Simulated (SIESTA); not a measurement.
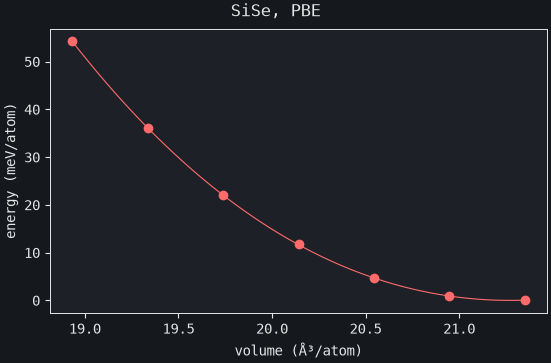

The picture above shows the energy against volume for SiSe, space group P-6m2 (No. 187) (cell built by us, not taken from a database).

The given structure:
```xyz
2
Lattice="3.5952 0.0000 0.0000 -1.7976 3.1135 0.0000 0.0000 0.0000 3.5987" Properties=species:S:1:pos:R:3 pbc="T T T"
Si    1.7976    1.0378    1.7994
Se    0.0000    0.0000    0.0000
```

Method: DFT in numerical atomic orbitals with pseudopotentials, no spin polarisation; energies at scaled volumes of the given cell, shape and fractions fixed, counted from the fit's minimum, third-order Birch-Murnaghan fit (SIESTA 5.4.2). Level: PBE.

| setting | value |
| --- | --- |
| k mesh | 9×9×7 |
| occupations | Fermi–Dirac |
| smearing width | 0.05 eV |
| potentials | PseudoDojo 0.4 standard, converted to PSML, two zetas on semicore shells |
| program settings | basis DZP, mesh cutoff 500 Ry |

From this curve and the settings, what does the calculation give for the pressure at the same points?

The pressure falls from 8.08 GPa at volume 18.93 Å³/atom to −0.24 GPa at 21.35 Å³/atom, and changes sign near 21.27 Å³/atom.

```json
{"volume (Å³/atom)": "18.93", "pressure (GPa)": "8.08"}
{"volume (Å³/atom)": "19.34", "pressure (GPa)": "6.42"}
{"volume (Å³/atom)": "19.74", "pressure (GPa)": "4.82"}
{"volume (Å³/atom)": "20.14", "pressure (GPa)": "3.44"}
{"volume (Å³/atom)": "20.54", "pressure (GPa)": "2.18"}
{"volume (Å³/atom)": "20.95", "pressure (GPa)": "0.90"}
{"volume (Å³/atom)": "21.35", "pressure (GPa)": "-0.24"}
```

Caveats: the fit and the printed pressures may not fully agree, or the minimum may lie near the end of the range; mulliken charges mean little with such far-reaching orbitals; the atomic fractions, and in a volume scan the shape, are frozen while scaling, which makes layered, chain and framework solids too stiff.

Time and hardware: the PBE equation of state behind this (2 atoms in its input) took 3.3 min on one thread of Intel Xeon 6975P-C (Granite Rapids). The host was shared with other jobs, which can slow a run.
